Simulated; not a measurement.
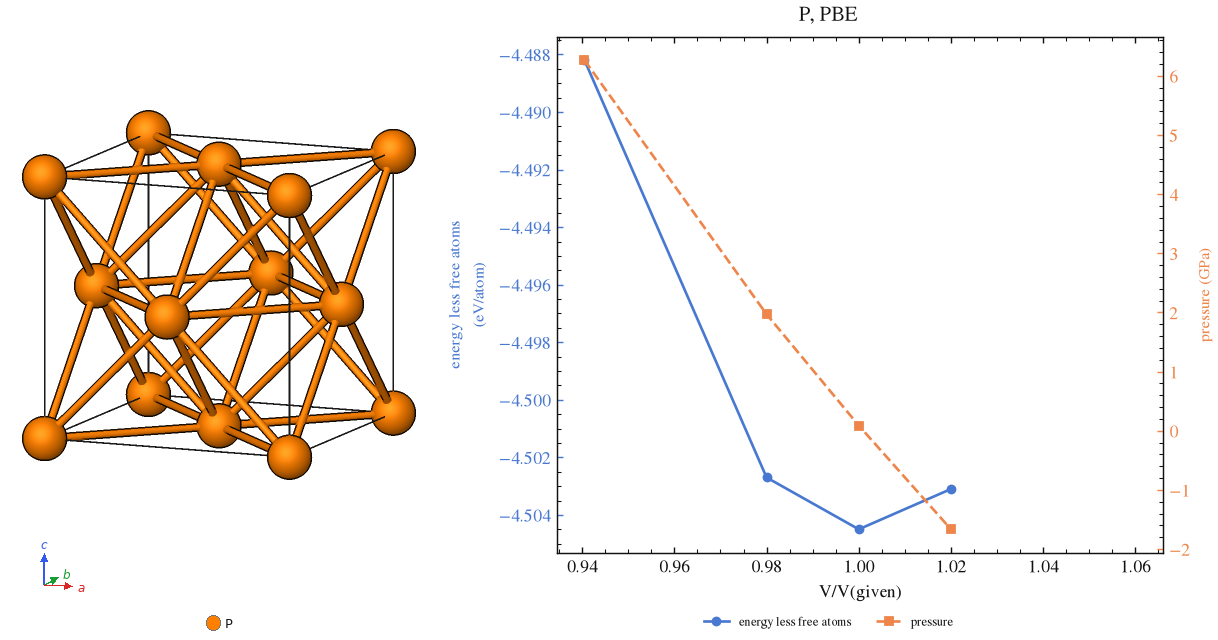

The plot gives the computed energy less free atoms and pressure against V/V(given) for P, space group Fm-3m (No. 225). The conventional cell is drawn beside the plot.

Cell as given: a = 2.741 Å, b = 2.741 Å, c = 2.741 Å, α = 60.00°, β = 60.00°, γ = 60.00°; 1 atom.

Calculation: periodic Kohn-Sham DFT of a crystal at fixed atoms, scaled to the stated factor times the given cell; pressure positive in compression, energy less spherical unpolarised free atoms. Level: PBE.

```tsv
setting	value
method	all-electron LAPW
relativity	scalar
k mesh	20×20×20
occupations	Fermi–Dirac
smearing width	0.05 eV
basis error target	0.5 (meV/atom)
nucleus	Gaussian
```

V(given) is 14.55 Å³/atom.

The point at V/V(given) 1.060 is left out of the plot. What does the calculation give there?

```tsv
V/V(given)	energy less free atoms (eV/atom)	pressure (GPa)
1.060	-4.4913	-4.7
```

Time and hardware: 5 timed runs behind this took 7.2 to 8.9 s of wall time each (median 7.6 s), on one thread (processor not recorded). The program was a development build.
